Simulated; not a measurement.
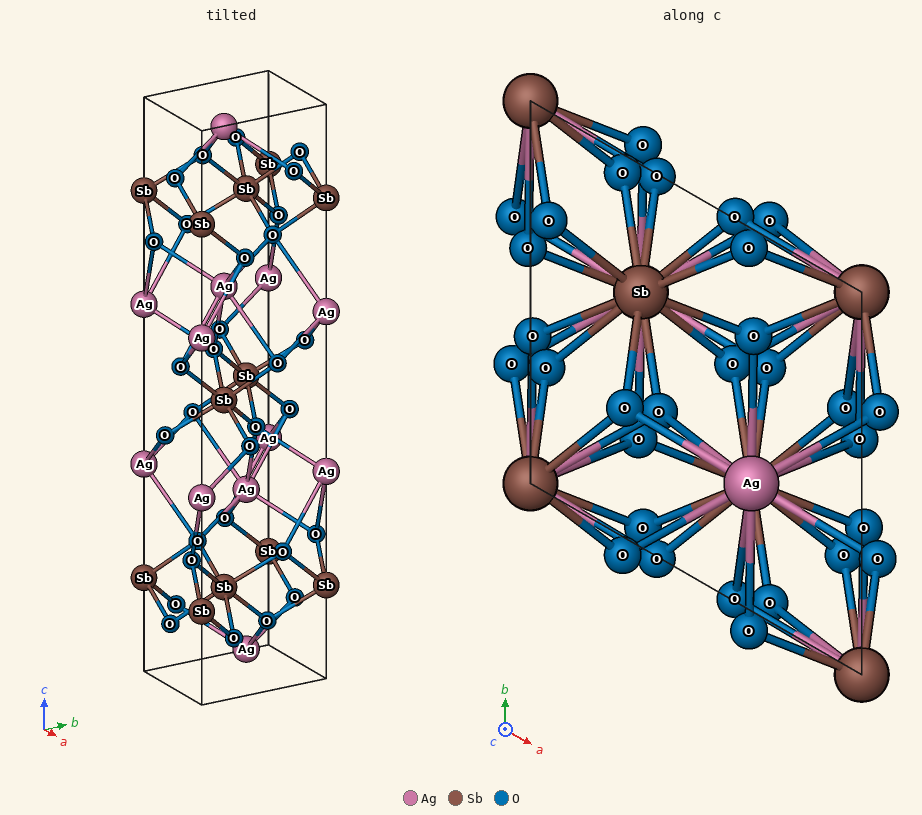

Crystal structure, ball-and-stick style, seen slightly off an axis and along the c axis. One conventional unit cell is framed, with atoms on its boundary repeated.

AgSbO3, space group R-3 (No. 148), a = 5.341 Å, b = 5.341 Å, c = 16.772 Å, α = 90.00°, β = 90.00°, γ = 120.00°. The model was built from a structure type filled with these elements by a generator (whether the compound takes this form wasn't checked). Earlier steps of the study may have refined or changed the cell and positions. An electronic-structure calculation with the program was run on it.

This one geometry was computed with an electronic-structure code (DFT, plane waves, PAW) at six levels of theory: PBE with spin-orbit coupling, r2SCAN, PBE0, PBE, HSE06 and r2SCANh. It was relaxed beforehand with r2SCAN.

Which level gives the highest pressure at this volume, and what does that say about its equilibrium volume?

Answer. Highest: PBE with spin-orbit coupling (6.4 GPa) and PBE (6.4 GPa), which points to the largest equilibrium volume. Lowest, with the smallest volume: r2SCANh (-1.9 GPa). Levels within 0.5 GPa of each other can't be told apart.

How does the band gap change with the level of theory?

Answer. PBE with spin-orbit coupling: a gap of 0.18 eV, indirect; PBE: a gap of 0.23 eV, indirect; r2SCAN: a gap of 0.67 eV, indirect; r2SCANh: a gap of 1.53 eV, indirect; HSE06: a gap of 1.82 eV, indirect; PBE0: a gap of 2.53 eV, indirect.

Collect the results in a table.

Answer.
| level | cutoff (eV) | k-mesh of the run's cell | gap (eV) | pressure (GPa) |
| --- | --- | --- | --- | --- |
| PBE with spin-orbit coupling | 420 | 6×6×6 | 0.18 | 6.4 |
| r2SCAN | 500 | 6×6×6 | 0.67 | 0.0 |
| PBE0 | 420 | 4×4×4 | 2.53 | -0.7 |
| PBE | 420 | 6×6×6 | 0.23 | 6.4 |
| HSE06 | 420 | 4×4×4 | 1.82 | -0.6 |
| r2SCANh | 500 | 4×4×4 | 1.53 | -1.9 |

Gaps are taken on the k-mesh or band path of each run.

Run times: 6 timed runs behind this (inputs of 10 atoms) took 16 s to 7.3 min of wall time each (median 3.8 min), on 4 threads of Arm Neoverse N1. Among them: PBE band structure, 16 s; r2SCAN single point, 25 s; HSE06 single point, 5.7 min; PBE0 single point, 5.8 min; r2SCANh single point, 7.3 min. Launch command: `dft run input.yaml --threads 4 --pin off --max-ram 7372MiB --backend cpu --events-out ev --progress --plain --runs-dir out`. This isn't a like-for-like benchmark. The hosts were shared, so the times are rough. The program was a development build.
